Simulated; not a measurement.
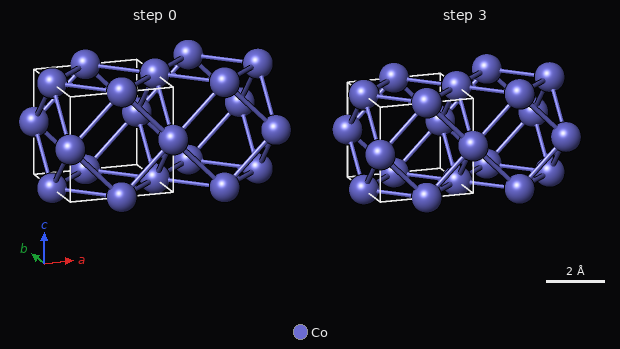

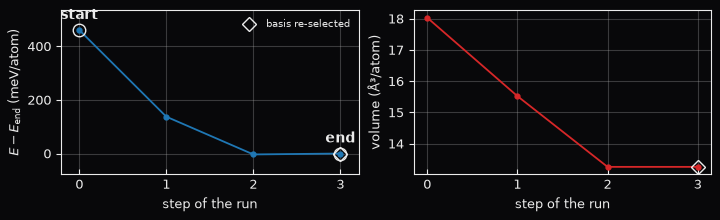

First and last geometry of a relaxation of a crystal of Co (a generated structure, set up in Pm-3m) (coarse preliminary run), with the history of the run. Style: ball-and-stick. Shown: the cell of the calculation, repeated 2 × 1 × 1 with one cell outlined, slightly off an axis.

Theory: DFT PBE, scalar-relativistic, plane waves, PAW. Settings: plane-wave cutoff 420 eV; k-point mesh 4 × 4 × 4; occupations gaussian; smearing width 0.1 eV; collinear spin; cell and atoms relaxed; force threshold 0.04 eV/Å; at most 70 steps.

Q: Did the run converge, and what did it change?

A: It converged. Over 2 accepted moves (3 points after the start) the energy falls by 461 meV per atom. All forces vanish by symmetry, so only the cell relaxes. The pressure goes from −22.81 to −0.01 GPa. At 1 point the geometry stayed and the basis and grid were re-selected for the new cell (energy shift of 3.4 meV per atom at most each time). The atoms keep their places relative to the cell (all moves are under 0.005 Å). The volume changes by −26.5 %, with a = b = c 3.782 → 3.413 Å (−9.7 %). Near-neighbour distances that change, for instance: Co–Co 2.674 → 2.414 Å. The space group stays Pm-3m (No. 221).

```tsv
step	E − E(0), meV/atom	pressure, GPa	volume, Å³/atom	note
0	0.00	-22.81	18.035	
1	-323.15	-16.86	15.524	
2	-463.97	0.03	13.257	
3	-460.61	-0.01	13.257	same geometry, new basis
```

Limits of the set-up: the k-point mesh is coarse for a cell with partly filled bands.

Run time: the PBE cell relaxation behind this (3 atoms in its input) needed 12 s (wall time) on one thread of Arm Neoverse V1, with a peak memory of 0.31 GiB. The command was `dft run input.yaml --threads 1 --pin off --max-ram 2560MiB --backend cpu --events-out ev --progress --plain --runs-dir out`. The host was shared, so the time is rough. The program was a development build.
